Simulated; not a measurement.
# MgSiO3 (cubic perovskite type): independent-particle optics

Aim: the dielectric function of MgSiO3 (cubic perovskite type) in the independent-particle picture, and how it depends on the functional and on the gap. The runs, in order: HSE06 for the gap; optics with PBE on 6×6×6; optics with r2SCAN on 6×6×6; optics with PBE and scissors to the HSE06 gap on 6×6×6.

Program: an electronic-structure code. Level of theory: plane waves, PAW; no local fields, no excitons. These are calculated values, not measurements.

## 1. The structure to begin with

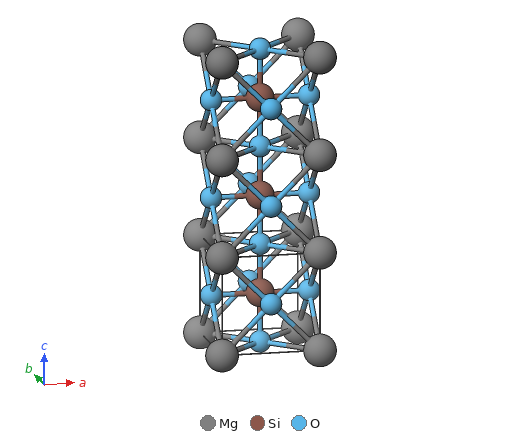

Start, viewed slightly off an axis; magnesium grey, silicon brown, oxygen blue. 1×1×3 cells are drawn. Atoms on the faces are drawn again on the opposite ones.

As a file:

```cif
data_structure
_symmetry_space_group_name_H-M 'P 1'
_symmetry_Int_Tables_number 1
_cell_length_a 3.4956
_cell_length_b 3.4956
_cell_length_c 3.4956
_cell_angle_alpha 90.000
_cell_angle_beta 90.000
_cell_angle_gamma 90.000
_cell_volume 42.71
loop_
_atom_site_label
_atom_site_type_symbol
_atom_site_fract_x
_atom_site_fract_y
_atom_site_fract_z
_atom_site_occupancy
Mg1 Mg 0.00000 0.00000 0.00000 1
Si1 Si 0.50000 0.50000 0.50000 1
O1 O 0.50000 0.50000 0.00000 1
O2 O 0.50000 0.00000 0.50000 1
O3 O 0.00000 0.50000 0.50000 1
```

Cell and atoms come from an earlier r2SCAN relaxation.

## 2. HSE06 levels at special points

input.yaml

```yaml
crystal:
  lattice:
    - [3.4956362521, 0.0, 0.0]
    - [0.0, 3.4956362521, 0.0]
    - [0.0, 0.0, 3.4956362521]
  atoms:
    - { symbol: Mg, position: [0.0, 0.0, 0.0] }
    - { symbol: Si, position: [0.5, 0.5, 0.5] }
    - { symbol: O, position: [0.5, 0.5, 0.0] }
    - { symbol: O, position: [0.5, 0.0, 0.5] }
    - { symbol: O, position: [0.0, 0.5, 0.5] }
kpoints:
  mp_grid: { grid: [4, 4, 4] }
  band_path:
    path: [[0.0, 0.0, 0.0], [0.0, 0.5, 0.0], [0.5, 0.5, 0.0], [0.5, 0.5, 0.5]]
    npoints: 1
hamiltonian:
  xc: hse06
scf:
  occupations: { method: fixed }
  n_extra_bands: 5
output:
  forces: true
  stress: true
  eigenvalues: true
  write_density: true
  write_potential: true
  elf: true
  volumetric_format: npy
```

The log of the run, cut to the lines that bear on the results:

```text
Warning: output.stress: scf.convergence.dr2_threshold = 1e-7 eV (the SCF's general default) is looser than the 5e-10 eV advised for a printed stress (1e-10 eV for each atom of the cell: 5). What an SCF threshold leaves in a stress goes as its square root, and in the free energy as the [...]
Warning: output.stress: scf.exx.energy_threshold = 1e-6 eV is looser than the 5e-8 eV advised for a stress under a hybrid functional (1e-8 eV for each atom of the cell: 5). Every SCF of the exchange loop can meet its threshold on dr2 while the loop round them stops early: no threshold on [...]
scf.n_extra_bands = 5 over 16 filled bands (N_el = 32.0): the run solves 21 bands
[...]
Pseudopotentials: kind: paw
Pseudopotential: Mg, paw, valence charge 10, recommended cutoff 420 eV (normal), Mg.paw
Pseudopotential: Si, paw, valence charge 4, recommended cutoff 420 eV (normal), Si.paw
Pseudopotential: O, paw, valence charge 6, recommended cutoff 420 eV (normal), O.paw
Functional definition: HSE06
[...]
davidson cushion auto → on  (no smearing: the cushion is to keep the highest requested band from converging to the state above it; pin scf.eigensolver.cushion to override)
Crystal: 5 atoms, lattice volume = 42.715 Å³
Basis set: ecut = 420 eV, 847 PW (Γ), exchange–correlation on 48×48×48 points (8 copies of the dense FFT grid, shifted against one another)
Bands: 21, of which v1, the nominal top of the filled ones, is band 16 counted from 1 (15 counted from 0)
Symmetry: 48 space group operations
Space group: Pm-3m (ITA 221), of the structure as read, at distance tolerance 3.5e-5 Å
k-points: 10 of 64
[...]
SCF iter   1: F=—  HF=-4266.158857 eV  |F-HF|=—  |Δ(HF+E_count)|=         —  Δρ=4.36e-3  dr2=7.33e-3  ethr=1.77e-3  ⟨swp⟩=9.8  Hψ=1026  notcnv=0
[...]
SCF 1 stopped early in 2 iterations: F = -4266.157088 eV  dr2 = 6.90e-4
[...]
Frozen-core exchange: fock
[...]
SCF 2 stopped early in 5 iterations: F = -4266.741232 eV  dr2 = 8.50e-6
hybrid outer 1: dexx = +9.750e-3 eV, tail = 6.34e-5 eV
[...]
Frozen-core exchange: fock
[...]
SCF iter   4: F=-4266.741315 eV  HF=-4266.741315 eV  |F-HF|=2.20e-10  |Δ(HF+E_count)|=   6.11e-8  Δρ=2.51e-6  dr2=1.28e-9  ethr=5.16e-10  ⟨swp⟩=3.1  Hψ=582  notcnv=0
[...]
hybrid outer 2: dexx = +1.326e-6 eV, tail = 1.68e-8 eV, Δε = 2.69e-3 eV (about 6.36e-5 eV left of the loop's levels)
NSCF: frozen V_eff on 4 k-points
hybrid SCF converged: 2 outer / 9 inner (+2 warm-up), last move |dexx| = 1.33e-6 eV, tail = 1.68e-8 eV
Stability not checked: this state was not tested for a lower state beside it, because the functional holds exact exchange (a hybrid, or Hartree-Fock), whose exchange loop this test does not read (fock_operator; see scf.lower_state_search)
Free energy (F): -4266.741315 eV
Frozen-core exchange: fock
[...]
E sigma→0 (E₀):  -4266.741315 eV
Fermi energy:    9.062240 eV
[...]
--- Forces (eV/Å), atoms counted from 1 ---
  atom   1  Mg    -0.00000000     0.00000000     0.00000000
  atom   2  Si     0.00000000     0.00000000     0.00000000
  atom   3  O      0.00000000     0.00000000     0.00000000
  atom   4  O      0.00000000    -0.00000000     0.00000000
  atom   5  O     -0.00000000    -0.00000000     0.00000000
[...]
--- Stress (GPa, compression-positive) ---
       -1.386178       0.000000       0.000000
       -0.000000      -1.386178       0.000000
       -0.000000       0.000000      -1.386178
  P = ⅓ Tr σ = -1.3862 GPa (-13.862 kbar)
--- Band table (eV; the first three rows and the last of 10) ---
  k-point 0: bands = ["-70.9685", "-35.8720", "-35.8720", "-35.8720", "-14.0733", "-9.6921", "-9.6921", "0.6199", "0.6199", "0.6199", "7.2022", "7.2022", "7.2022", "7.4889", "7.4889", "7.4889", "13.4146", "16.2044", "21.1811", "21.1811", "21.8977"]
[...]
```

Wall time 8.6 s (1 × NVIDIA H100 80GB HBM3 with 2 threads of AMD EPYC 7R13 (Zen 3), shared host); peak host memory 1.5 GiB.

HSE06 puts the least direct gap over the mesh and the named points at 5.838 eV, and the least gap at 4.352 eV.

## 3. Optics, PBE

input.yaml

```yaml
crystal:
  lattice:
    - [3.4956362521, 0.0, 0.0]
    - [0.0, 3.4956362521, 0.0]
    - [0.0, 0.0, 3.4956362521]
  atoms:
    - { symbol: Mg, position: [0.0, 0.0, 0.0] }
    - { symbol: Si, position: [0.5, 0.5, 0.5] }
    - { symbol: O, position: [0.5, 0.5, 0.0] }
    - { symbol: O, position: [0.5, 0.0, 0.5] }
    - { symbol: O, position: [0.0, 0.5, 0.5] }
kpoints:
  mp_grid: { grid: [6, 6, 6] }
hamiltonian:
  xc: pbe
scf:
  occupations: { method: fixed }
output:
  optics:
    e_range: [0, 15]
    de: 0.05
    sigma: 0.1
    bands: { spectra_wanted_up_to: 15 }
```

Command:

```bash
$ dft run input.yaml --threads 2 --pin off --max-ram 18432MiB --backend cpu --events-out ev --progress --plain --runs-dir out
```

The log of the run:

```text
Engine: dft, x86_64-unknown-linux-gnu
[... 4 set-up lines as earlier in the session ...]
Functional definition: PBE
  parameter kappa = 0.804
  parameter beta = 0.06672455060314922
  exchange = pbe_x(kappa = kappa, mu = beta*pi^2/3)
  correlation = pbe_c(beta = beta)
Crystal: 5 atoms, lattice volume = 42.715 Å³
Basis set: ecut = 420 eV, 847 PW (Γ)
Bands: 21, of which v1, the nominal top of the filled ones, is band 16 counted from 1 (15 counted from 0)
[... 2 set-up lines as earlier in the session ...]
k-points: 20 of 216
Non-local potential: Mg, projectors of the file, l = 0: 3, l = 1: 2, l = 2: 1
Non-local potential: Si, projectors of the file, l = 0: 2, l = 1: 2, l = 2: 2
Non-local potential: O, projectors of the file, l = 0: 2, l = 1: 2, l = 2: 1
PAW form: soft (Blöchl's): semilocal exchange-correlation on the pseudo side does not see the compensation charge
PAW one-centre angular grid: Mg, 110 points (default); XC on 64 Gauss nodes
PAW one-centre angular grid: Si, 110 points (default); XC on 64 Gauss nodes
PAW one-centre angular grid: O, 110 points (default); XC on 64 Gauss nodes
Initial density: superposition of atomic densities (neutral atoms: chi_scale 0, normalization atom), corrected by the library's trained network
Initial wavefunctions: pseudopotential atomic-orbital guess
Functional: x = pbe(κ = 0.804, μ = 0.2195149727645171), c = pbe(β = 0.06672455060314922)
SCF iter   1: F=—  HF=-4266.154977 eV  |F-HF|=—  |Δ(HF+E_count)|=         —  Δρ=4.52e-3  dr2=7.58e-3  ethr=1.77e-3  ⟨swp⟩=4.5  Hψ=1866  notcnv=0  defer=53
preconditioner: auto → Resta (q_TF=auto, 2.600 Å⁻¹)  ε∞=3.7  [insulator: Δε(μ)=2.764 eV  Ē_g=17.061 eV  n_scr=18 (ndim 8)  ℏωp=27.8 eV  f_vac=0.000  ε∞_Penn≈3.7]
SCF iter   2: F=—  HF=-4266.152982 eV  |F-HF|=—  |Δ(HF+E_count)|=   2.00e-3  Δρ=1.33e-3  dr2=8.87e-4  ethr=2.37e-5  ⟨swp⟩=2.0  Hψ=744  notcnv=0  defer=55
SCF iter   3: F=—  HF=-4266.152860 eV  |F-HF|=—  |Δ(HF+E_count)|=   1.22e-4  Δρ=6.34e-4  dr2=2.80e-4  ethr=2.77e-6  ⟨swp⟩=2.0  Hψ=435  notcnv=0  defer=55
SCF iter   4: F=—  HF=-4266.152772 eV  |F-HF|=—  |Δ(HF+E_count)|=   8.80e-5  Δρ=1.14e-4  dr2=3.29e-6  ethr=8.74e-7  ⟨swp⟩=2.0  Hψ=605  notcnv=0  defer=53
SCF iter   5: F=—  HF=-4266.152769 eV  |F-HF|=—  |Δ(HF+E_count)|=   3.20e-6  Δρ=2.61e-5  dr2=1.13e-7  ethr=1.03e-8  ⟨swp⟩=2.2  Hψ=649  notcnv=0  defer=22
SCF iter   6: F=—  HF=-4266.152769 eV  |F-HF|=—  |Δ(HF+E_count)|=   5.78e-9  Δρ=3.95e-6  dr2=7.33e-9  ethr=3.53e-10  ⟨swp⟩=2.4  Hψ=600  notcnv=0  defer=22
SCF iter   7: F=—  HF=-4266.152769 eV  |F-HF|=—  |Δ(HF+E_count)|=   1.13e-9  Δρ=7.81e-7  dr2=1.48e-10  ethr=2.29e-11  ⟨swp⟩=2.8  Hψ=777  notcnv=0  defer=22
SCF iter   8: F=-4266.152769 eV  HF=-4266.152769 eV  |F-HF|=4.55e-12  |Δ(HF+E_count)|=  8.09e-11  Δρ=9.97e-8  dr2=2.99e-12  ethr=1.00e-12  ⟨swp⟩=8.2  Hψ=1715  notcnv=0
SCF 1 converged in 8 iterations: F = -4266.152769 eV  dr2 = 2.99e-12
NSCF: frozen V_eff on 20 k-points
Optics k sum: 0 of 20 k-points
[...]
output.optics: what the bands over the 35 summed would add to eps1, eps2 and the energy-loss function is held between a lower and an upper bound (6 Lanczos steps). eps1, eps2 and their loss function (loss_summed_bands) are given on every row as the summed bands alone make them. Along an axis, on a row where the two bounds hold the loss function to about 1 % of the greater of itself and 0.5 % of |1/eps|, its cell (loss_completed) is given, with the completed eps1 and eps2 that it is formed of (a cell that is left empty reads nan in the table and null in the record). The two bounds hold it so along every axis on all 301 rows up to 15.000 eV. The run works to bound the rows up to 15.000 eV and no higher ones: a peak of the loss function over that energy may be left empty with no warning. To have the run work for it, set output.optics.bands.spectra_wanted_up_to to a higher energy. perfect_screening_sum, loss_f_sum_n_eff and, beside carriers, perfect_screening_limit are those of loss_summed_bands: over the bounded function the two sums would run over rows that are not all bounded, and lack what the bands left out lay past the top of the energy grid. Bounded is said of the bands left out alone, which are those that the basis at basis.ecutwfc holds: it says nothing of that cutoff, of the k-point mesh, of what the sum inside its cells errs by (eps2_relative_error), of the factors of all_electron_strengths, nor of how far the SCF is converged. The bands left out are taken at the k-points, and what their mean over the points' cells stands off that by is in neither bound: the run's estimate of it, which the test of a row counts in, is 0.02 % of |eps| at the most among the values given; where the mean stood off by over 0.5 % the points' spread read 0.1 to 3 times that
SCF converged after 8 iterations
Free energy (F): -4266.152769 eV
Harris-Foulkes:  -4266.152769 eV  (|F-HF|=4.55e-12)
Internal energy: -4266.152769 eV  (E = F + TS)
E sigma→0 (E₀):  -4266.152769 eV
Fermi energy:    10.283089 eV
--- Per-component energies (eV) ---
  E_band       = -263.832766
  E_kinetic    = 666.222092
  E_local      = -2203.216258  (includes V_loc(G=0)·N_el)
  E_nonlocal   = 260.910322
  E_hartree    = 765.095139
  E_xc         = -311.464061
  E_vxc        = -375.031519  (∫ρ·V_xc dr)
  E_paw        = -1283.008259  (= ΣΔE_a)
  E_vpaw       = -142.915160  (= ΣTr[D̂ρ^β])
  E_aug_tail   = 0.007452  (compensation charges beyond the density's cutoff)
  E_ewald      = -2160.699198
  E_smearing   = -0.000000  (= −TS)
  E_closure    = 0.000000  (closes the sum)
  Σ components = -4266.152769   (vs F -4266.152769, Δ=0.00e0)
--- Band table (eV; the first three rows and the last of 20) ---
  k-point 0: bands = ["-65.2939", "-32.0450", "-32.0450", "-32.0450", "-11.1423", "-6.9529", "-6.9529", "2.2903", "2.2903", "2.2903", "8.5617", "8.5617", "8.5617", "8.7507", "8.7507", "8.7507", "12.9633", "15.4732", "20.6354", "20.6354", "21.2380"]
  k-point 1: bands = ["-65.2938", "-32.0466", "-32.0448", "-32.0448", "-10.9547", "-7.2727", "-6.9333", "2.4291", "2.4291", "2.5349", "7.9965", "8.2309", "8.2309", "8.3344", "8.6980", "8.6980", "13.6560", "16.2476", "20.3094", "21.2825", "21.4974"]
  k-point 2: bands = ["-65.2937", "-32.0498", "-32.0445", "-32.0445", "-10.4570", "-8.0223", "-6.8935", "2.7529", "2.7529", "3.1944", "6.5736", "7.4534", "7.4534", "7.9139", "8.7133", "8.7133", "15.3186", "17.8965", "19.1699", "21.9477", "21.9477"]
  k-point 19: bands = ["-65.2932", "-32.0496", "-32.0496", "-32.0496", "-8.2130", "-8.2130", "-8.2130", "-1.6852", "4.0262", "4.0262", "4.0262", "7.0162", "7.0162", "10.2831", "10.2831", "10.2831", "14.4097", "19.6724", "19.6724", "19.6724", "22.6281"]
```

Wall time 8.4 s (2 threads of AMD EPYC 7R13 (Zen 3), shared host); peak memory 0.71 GiB.

From the head of optics.tsv:

```
# eps_inf(xx yy zz) = 3.467721 3.467721 3.467721
# eps_inf_bands = all
# eps_inf_summed_bands(xx yy zz) = 3.357929 3.357929 3.357929
# eps_inf_completed(xx yy zz) = 3.467721 3.467721 3.467721
# eps2_relative_error = 0.0009
# eps_inf_relative_error = 0.0048
# f_sum_n_eff(xx yy zz) = 16.015146 16.015146 16.015146 of n_electrons = 32.000000
# n_bands = 35
# n_bands_set_by = photon_energy
# valid_up_to_ev = 22.819951
# least_direct_gap_ev = 4.126600e0 at k(fractional) = -0.500000 -0.500000 -0.500000, k_point = 19, channel = 0, bands = 15 16 (counted from 0)
```

The dielectric function from optics.tsv (isotropic), one row in 8 (narrow peaks fall between the rows):

```
E (eV)  ε₂ xx  ε₁ xx
  4.05   0.00   3.83
  4.45   0.20   3.97
  4.85   0.29   3.96
  5.25   0.33   4.00
  5.65   0.36   4.07
  6.05   0.39   4.19
  6.45   0.43   4.37
  6.85   0.68   4.70
  7.25   1.01   4.66
  7.65   1.12   4.63
  8.05   1.20   4.72
  8.45   1.27   4.91
  8.85   1.42   5.37
  9.25   2.08   6.10
  9.65   3.79   5.46
 10.05   4.07   4.83
 10.45   3.83   4.17
 10.85   4.43   4.45
 11.25   4.58   3.11
 11.65   4.09   2.28
 12.05   3.95   2.50
 12.45   3.10   3.28
 12.85   4.77   4.49
 13.25   7.21   2.24
 13.65   7.18   1.69
 14.05   5.90  -0.30
 14.45   4.20  -1.20
 14.85   3.90  -0.37
```

The columns hold the bands summed alone, whose ε₁ at zero energy is 3.36, below the completed ε∞ of 3.47.

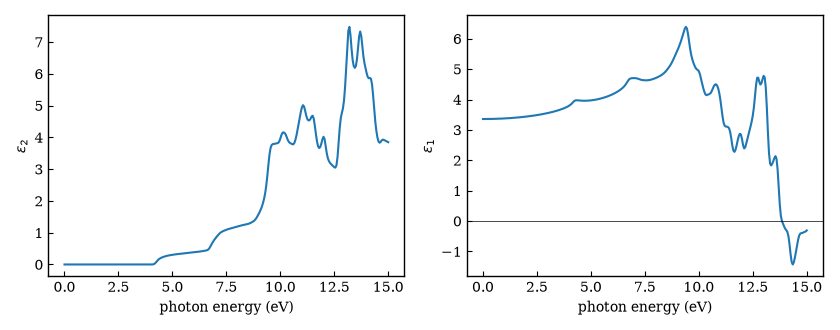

Imaginary (left) and real part (right) of the dielectric function.

Tallest peaks of ε₂: 7.5 at 13.20 eV, 7.3 at 13.70 eV, 5.9 at 14.15 eV.

(Continued in part 2 of 2.)
